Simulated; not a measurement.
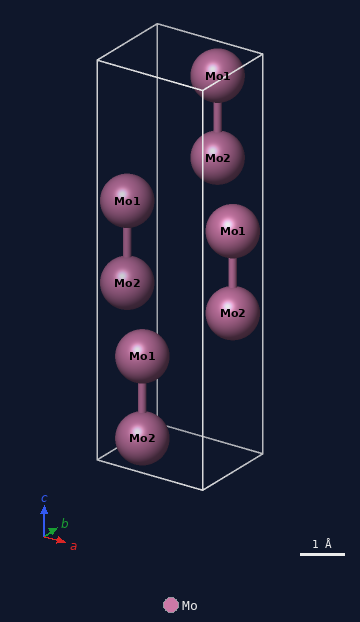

Fig. 1: The structure (ball-and-stick view of the cell 3 times as large as that of the calculation, set on its symmetry axes, seen slightly off an axis; atoms are numbered from 1 in the order of the input). An atom can appear more than once, as a periodic image. Near neighbours in the periodic cell (some may lie outside the picture): Mo has 1 Mo at 1.92 Å.

## Mo: a changed input and its effect

System: Mo (2 atoms in the cell).
Method of the first run: DFT, LDA, all-electron LAPW, scalar-relativistic, no spin polarisation.

The structure was built on a prototype by a generator; it need not be a known phase. Text and figures count atoms from 1; the logs count them from 0 in places.

The input, the first run:
```yaml
crystal:
  lattice:
    - [0.0, 2.704143159, 2.704143159]
    - [2.704143159, 0.0, 2.704143159]
    - [2.704143159, 2.704143159, 0.0]
  atoms:
    - { symbol: Mo, position: [-0.1925, -0.1025, -0.1025] }
    - { symbol: Mo, position: [0.1925, 0.1025, 0.1025] }
kpoints:
  mp_grid: { grid: [10, 10, 10] }
scf:
  occupations: { method: fermi_dirac, width: 0.05 }
hamiltonian:
  xc: lda
  pseudopotentials: { kind: all_electron, lapw: { basis_error: 0.001 } }
output:
  forces: true
  stress: true
  eigenvalues: true
  populations: true
```

Command:
```bash
dft run input.yaml --threads 1 --pin off --max-ram 2048MiB --backend cpu --events-out ev --progress --plain --runs-dir out
```

Hardware: 1 thread of Arm Neoverse V1, 112 GiB of memory available, shared host.

Output, shortened to warnings, some set-up lines, iterations and results (the first run):
```
Basis set: ecut = 503.61865053640986 eV, 965 PW (Γ), exchange–correlation at level 2
Symmetry: 12 space group operations
k-points: 116 of 1000
Initial density: superposition of atomic densities (chi_scale 0.1, normalization cell)
[...]
SCF iter   1: F=—  HF=-220124.360204 eV  |F-HF|=—  |Δ(HF+E_count)|=         —  Δρ=5.45e-2  dr2=8.16e-1  ethr=1.27e-3  ⟨swp⟩=2.0  Hψ=28653  notcnv=0
SCF iter   2: F=—  HF=-220124.072629 eV  |F-HF|=—  |Δ(HF+E_count)|=   2.88e-1  Δρ=2.27e-2  dr2=2.16e-1  ethr=1.27e-3  ⟨swp⟩=3.0  Hψ=14782  notcnv=0
SCF iter   3: F=—  HF=-220123.984065 eV  |F-HF|=—  |Δ(HF+E_count)|=   8.86e-2  Δρ=5.09e-3  dr2=9.01e-3  ethr=1.41e-5  ⟨swp⟩=2.0  Hψ=23130  notcnv=0
SCF iter   4: F=—  HF=-220123.980365 eV  |F-HF|=—  |Δ(HF+E_count)|=         —  Δρ=9.76e-4  dr2=1.95e-4  ethr=1.41e-5  ⟨swp⟩=3.0  Hψ=13248  notcnv=0
SCF iter   5: F=—  HF=-220123.980318 eV  |F-HF|=—  |Δ(HF+E_count)|=   4.62e-5  Δρ=1.85e-4  dr2=6.70e-6  ethr=3.04e-7  ⟨swp⟩=2.0  Hψ=12236  notcnv=0
SCF iter   6: F=—  HF=-220123.980318 eV  |F-HF|=—  |Δ(HF+E_count)|=   2.49e-7  Δρ=3.43e-5  dr2=3.03e-7  ethr=1.05e-8  ⟨swp⟩=2.0  Hψ=12236  notcnv=0
SCF iter   7: F=-220123.980318 eV  HF=-220123.980318 eV  |F-HF|=3.38e-8  |Δ(HF+E_count)|=   3.92e-8  Δρ=6.69e-6  dr2=2.01e-8  ethr=4.74e-10  ⟨swp⟩=2.1  Hψ=12247  notcnv=0
SCF 1 converged in 7 iterations: F = -220123.980318 eV  dr2 = 2.01e-8
SCF converged after 7 iterations
Free energy (F): -220123.980318 eV
Harris-Foulkes:  -220123.980318 eV  (|F-HF|=3.38e-8)
Internal energy: -220123.966044 eV  (E = F + TS)
E sigma→0 (E₀):  -220123.973181 eV
Entropy (-TS):   -0.014274 eV (-7.137 meV/atom)
Fermi energy:    16.987423 eV
--- Per-component energies (eV) ---
  E_band       = -10303.613171
  E_kinetic    = 228067.873711
  E_xc         = -6518.060554
  E_electrostatic = -441673.779201  (all electrons and nuclei)
  E_smearing   = -0.014274  (= −TS)
  E_closure    = 0.000000  (closes the sum)
  E_atoms      = -220105.280654  (free atoms, spherical and without spin; not in F)
  Σ components = -220123.980318   (vs F -220123.980318, Δ=0.00e0)
  Basis errors (estimates in eV, not in F): energy 5.1e-4 per atom: plane waves 4.6e-4 (2.8e-4 summed), levels above the bands 5.8e-63, relativity 6.0e-8, radial functions 4.8e-5, core shells 2.9e-10; eigenvalues (radial functions only) 6.9e-7; not estimated: angular momenta, meshes, grids; target …
--- Forces (eV/Å), atoms counted from 1 ---
  atom   1  Mo    -3.72390855     3.72390855     3.72390855
  atom   2  Mo     3.72390855    -3.72390855    -3.72390855
  max |Σ_I F_I| component: 4.44e-16 eV/Å
--- Stress (GPa, compression-positive) ---
       26.213045     -21.608528     -21.608528
      -21.608528      26.213045      21.608528
      -21.608528      21.608528      26.213045
  P = ⅓ Tr σ = 26.2130 GPa (262.130 kbar)
--- Löwdin populations: 2 sites ---
  site symbol       q [e]
     0     Mo     41.9537
     1     Mo     41.9537
  spilling = 0.001101 (of n_electrons = 84.000000)
```

The input of the second run differs as follows (lines with − go, lines with + come):
```diff
-  occupations: { method: fermi_dirac, width: 0.05 }
+  occupations: { method: tetrahedron_uncorrected }
+basis:
+  xc_grid: 3
```

Predict how the results change.

The energy of the second run (smearing taken to zero) is 12.9 meV per atom higher, the joint effect of these numerical settings. The pressure goes from 26.21 to 26.56 GPa. The SCF takes 9 iterations against 7.

Output, shortened to warnings, some set-up lines, iterations and results (the second run):
```
Basis set: ecut = 503.61865053640986 eV, 965 PW (Γ), exchange–correlation at level 3
Symmetry: 12 space group operations
k-points: 116 of 1000
Initial density: superposition of atomic densities (chi_scale 0.1, normalization cell)
[...]
SCF iter   1: F=—  HF=-220124.324755 eV  |F-HF|=—  |Δ(HF+E_count)|=         —  Δρ=5.45e-2  dr2=8.10e-1  ethr=1.26e-3  ⟨swp⟩=2.0  Hψ=28653  notcnv=0
SCF iter   2: F=—  HF=-220124.044482 eV  |F-HF|=—  |Δ(HF+E_count)|=   2.80e-1  Δρ=3.03e-2  dr2=2.69e-1  ethr=1.26e-3  ⟨swp⟩=2.0  Hψ=12992  notcnv=0
SCF iter   3: F=—  HF=-220123.951694 eV  |F-HF|=—  |Δ(HF+E_count)|=   9.28e-2  Δρ=7.57e-3  dr2=1.57e-2  ethr=2.44e-5  ⟨swp⟩=2.0  Hψ=23424  notcnv=0
SCF iter   4: F=—  HF=-220123.947695 eV  |F-HF|=—  |Δ(HF+E_count)|=         —  Δρ=1.98e-3  dr2=1.39e-3  ethr=2.44e-5  ⟨swp⟩=3.0  Hψ=13191  notcnv=0  defer=1
SCF iter   5: F=—  HF=-220123.947502 eV  |F-HF|=—  |Δ(HF+E_count)|=   1.92e-4  Δρ=6.28e-4  dr2=1.72e-4  ethr=2.17e-6  ⟨swp⟩=2.4  Hψ=13083  notcnv=0
SCF iter   6: F=—  HF=-220123.947477 eV  |F-HF|=—  |Δ(HF+E_count)|=   2.53e-5  Δρ=2.17e-4  dr2=2.40e-5  ethr=2.68e-7  ⟨swp⟩=2.1  Hψ=13003  notcnv=0
SCF iter   7: F=—  HF=-220123.947474 eV  |F-HF|=—  |Δ(HF+E_count)|=   3.39e-6  Δρ=6.10e-5  dr2=1.86e-6  ethr=3.75e-8  ⟨swp⟩=2.7  Hψ=13149  notcnv=0
SCF iter   8: F=—  HF=-220123.947473 eV  |F-HF|=—  |Δ(HF+E_count)|=   5.07e-7  Δρ=2.74e-5  dr2=3.25e-7  ethr=2.91e-9  ⟨swp⟩=3.0  Hψ=14431  notcnv=0
SCF iter   9: F=-220123.947473 eV  HF=-220123.947473 eV  |F-HF|=1.11e-8  |Δ(HF+E_count)|=   2.01e-9  Δρ=3.46e-6  dr2=6.54e-9  ethr=5.08e-10  ⟨swp⟩=3.0  Hψ=14098  notcnv=0
SCF 1 converged in 9 iterations: F = -220123.947473 eV  dr2 = 6.54e-9
SCF converged after 9 iterations
Free energy (F): -220123.947473 eV
Harris-Foulkes:  -220123.947473 eV  (|F-HF|=1.11e-8)
Internal energy: -220123.947407 eV  (E = F + TS)
E sigma→0 (E₀):  -220123.947473 eV
Entropy (-TS):   -0.000066 eV (-0.033 meV/atom)
Fermi energy:    16.998881 eV
--- Per-component energies (eV) ---
  E_band       = -10303.632368
  E_kinetic    = 228068.090642
  E_xc         = -6518.054914
  E_electrostatic = -441673.983135  (all electrons and nuclei)
  E_smearing   = -0.000066  (= −TS)
  E_closure    = 0.000000  (closes the sum)
  E_atoms      = -220105.280654  (free atoms, spherical and without spin; not in F)
  Σ components = -220123.947473   (vs F -220123.947473, Δ=0.00e0)
  Basis errors (estimates in eV, not in F): energy 5.0e-4 per atom: plane waves 4.6e-4 (2.8e-4 summed), levels above the bands 0.0e0, relativity 6.0e-8, radial functions 4.2e-5, core shells 1.3e-10; eigenvalues (radial functions only) 6.9e-7; not estimated: angular momenta, meshes, grids; target …
--- Forces (eV/Å), atoms counted from 1 ---
  atom   1  Mo    -3.71823155     3.71823155     3.71823155
  atom   2  Mo     3.71823155    -3.71823155    -3.71823155
  max |Σ_I F_I| component: 8.88e-16 eV/Å
--- Stress (GPa, compression-positive) ---
       26.556359     -21.746580     -21.746580
      -21.746580      26.556359      21.746580
      -21.746580      21.746580      26.556359
  P = ⅓ Tr σ = 26.5564 GPa (265.564 kbar)
--- Löwdin populations: 2 sites ---
  site symbol       q [e]
     0     Mo     41.9540
     1     Mo     41.9540
  spilling = 0.001095 (of n_electrons = 84.000000)
```

The two runs side by side:

```csv
quantity,the first run,the second run
outcome,converged,converged
free energy per atom (eV),−110061.9902,−110061.9737
"energy per atom, smearing taken to zero (eV)",−110061.9866,−110061.9737
pressure (GPa),26.21,26.56
largest force (eV/Å),6.450,6.440
SCF iterations,7,9
irreducible k-points,116,116
plane waves at Γ,965,965
wall time (shared host),86 s,93 s
```

For the first run: The cell is under a pressure of 26 GPa at this level, so it is not at its volume of zero pressure. For the second run: The cell is under a pressure of 27 GPa at this level, so it is not at its volume of zero pressure.
